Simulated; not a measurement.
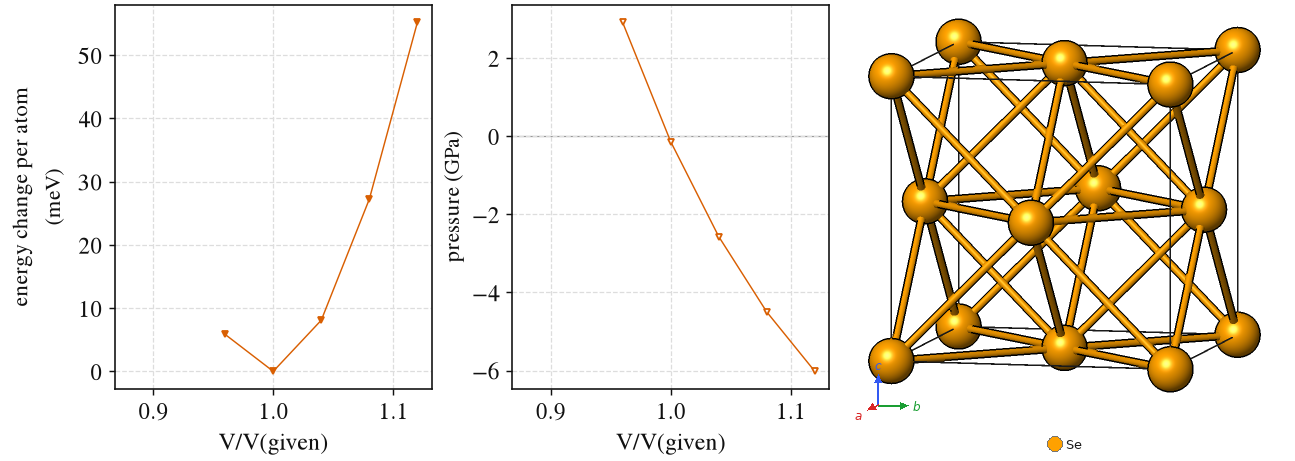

The picture above shows the energy change per atom and pressure against V/V(given) for Se, space group Fm-3m (No. 225). The conventional cell is drawn beside the plot.

Cell as given: a = 3.069 Å, b = 3.069 Å, c = 3.069 Å, α = 60.00°, β = 60.00°, γ = 60.00°; 1 atom.

How it was computed, with an electronic-structure code: plane-wave DFT, scalar-relativistic PAW made under PBE with cores redone for the functional, no dispersion; the given relaxed cell is scaled uniformly, energy at zero smearing counts from the unscaled cell, pressure at the given Fermi-Dirac smearing is positive in compression. Level: PBE, no spin polarisation.

- wave cutoff: 420 eV
- smearing width: 0.1 eV
- k mesh: 20×20×20

V(given) is 20.44 Å³/atom.

The points at V/V(given) 0.88 and 0.92 are left out of the plot. What values does the calculation give there?

```
V/V(given)  energy change per atom (meV)  pressure (GPa)
      0.88                         74.43           11.57
      0.92                         29.13            6.75
```

Timing: 7 timed runs behind this (PBE equation of state) needed 5.1 to 6.9 s of wall time each (median 6.1 s), on one thread (processor not recorded). The program was a development build.
